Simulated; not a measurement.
# Sr3TiO: what the fields show

Input

```
crystal:
  lattice:
    - [5.2288810127, 0.0, 0.0]
    - [0.0, 5.2288810127, 0.0]
    - [0.0, 0.0, 5.2288810127]
  atoms:
    - { symbol: Sr, position: [0.0, 0.5, 0.5] }
    - { symbol: Sr, position: [0.5, 0.0, 0.5] }
    - { symbol: Sr, position: [0.5, 0.5, 0.0] }
    - { symbol: Ti, position: [0.0, 0.0, 0.0], spin: 2.64 }
    - { symbol: O, position: [0.5, 0.5, 0.5] }
basis:
  ecutwfc: 420
kpoints:
  mp_grid: { grid: [8, 8, 8] }
hamiltonian:
  xc: pbesol
scf:
  occupations: { method: gaussian, width: 0.1 }
output:
  forces: true
  stress: true
  eigenvalues: true
  populations: true
  write_density: true
  write_potential: true
  elf: true
  volumetric_format: npy
magnetization:
  spin_polarized: true
relax:
  adjacent_minimum: "off"
  f_tol: 0.005
  max_steps: 80
  cell: { stress_tol: 0.05 }
```

Command:

```sh
dft run input.yaml --threads 2 --pin off --max-ram 6144MiB --backend cpu --events-out ev --progress --plain --runs-dir out
```

Below, planes, directions and counts refer to the conventional cell (a = 5.18 Å, b = 5.18 Å, c = 5.18 Å, α = 90.00°, β = 90.00°, γ = 90.00°).

The fields are those of the run's last geometry, not of the input's.

Space group Pm-3m; spin-polarised.

These are results of an electronic-structure code, DFT PBEsol, scalar-relativistic, plane waves, PAW, not measurements.

The density is the valence pseudo-density of a PAW calculation; it isn't the true density close to the nuclei.

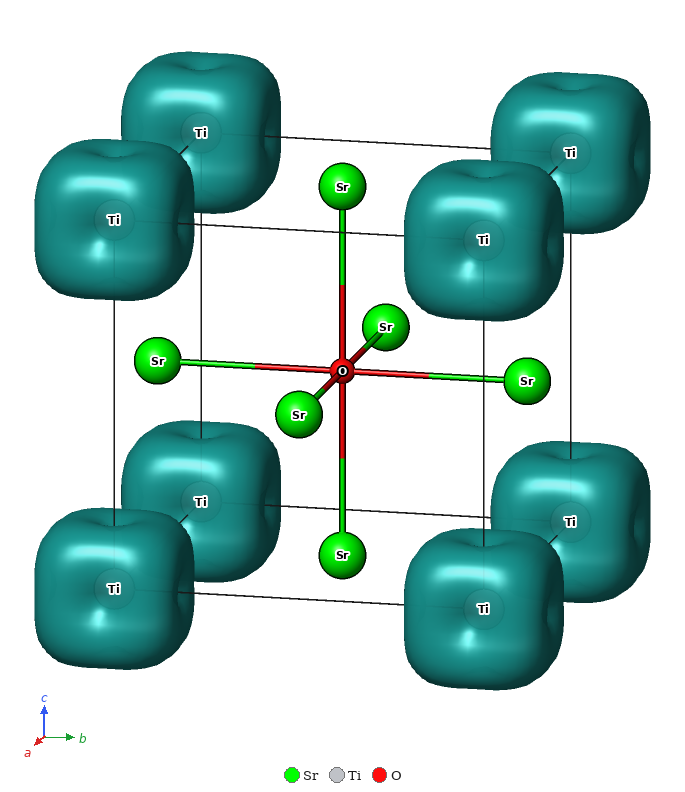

Figure 1. Isosurface of the spin density at +0.08 e/Å³ (teal), seen slightly off an axis. Sticks mark near contacts.

Q: Describe the spin distribution.

A: The largest spin moments sit on Ti: +2.3 μB in one cell of 5 atoms, with smaller moments on other sites: Sr (up to +0.06 μB): parallel main moments, as they must be, since the calculation's own cell holds one magnetic site. The cell of the calculation (5 atoms) carries 3.7 μB of net spin moment.

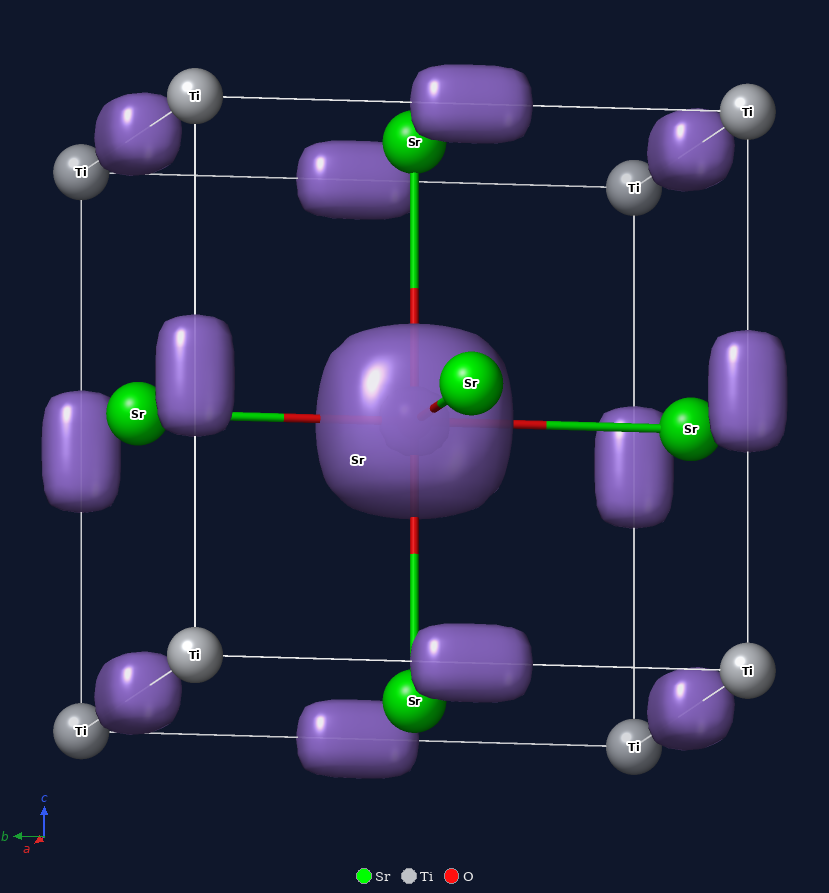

Figure 2. Isosurface of the ELF at 0.65 (purple), seen at an oblique angle. Only the valence region is drawn (cores and ρ < 0.01 e/Å³ removed). Sticks mark near contacts.

Q: What do the ELF domains correspond to?

A: At this value the surface marks out one region wrapped around O (its valence shell) and three pockets between the atoms, centred on no nucleus (multi-centre or interstitial), counted in one cell of 5 atoms. Any copies at cell faces, edges or corners count once.


Sr–O (2.59 Å): the ELF is about 0.10 at the midpoint: no shared electron pair shows on this line. Sr–Ti (3.66 Å): the ELF is about 0.30 at the midpoint (no localised pair shows between them).

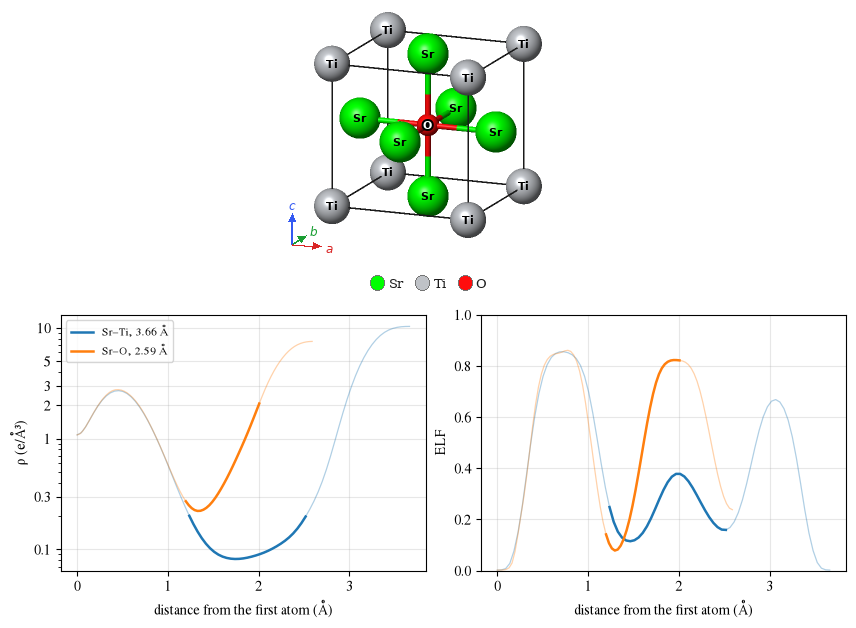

Figure 3. Valence pseudo-density and electron localisation function along straight lines between neighbouring atoms. Thin, pale parts lie inside the atomic spheres. The structure is drawn too.

Q: What can be read from the curves?

A: Sr–Ti (3.66 Å): ρ is about 0.08 e/Å³ halfway; the ELF is about 0.30 at the midpoint; no shared electron pair shows on this line.
Sr–O (2.59 Å): ρ is about 0.23 e/Å³ halfway; the ELF is about 0.10 at the midpoint (no localised pair shows between them).

Q: Does the calculation give a band gap?

A: It has no gap at the Fermi level in this calculation; for some compounds with open d or f shells that is a failure of the functional, or of the magnetic order tried, and not a property.

A run of the PBEsol cell relaxation behind this (5 atoms in its input) needed 71 s (wall time) on 2 threads of Intel Xeon Platinum 8488C (Sapphire Rapids), with a peak memory of 0.62 GiB. The host was shared, and the program was a development build.
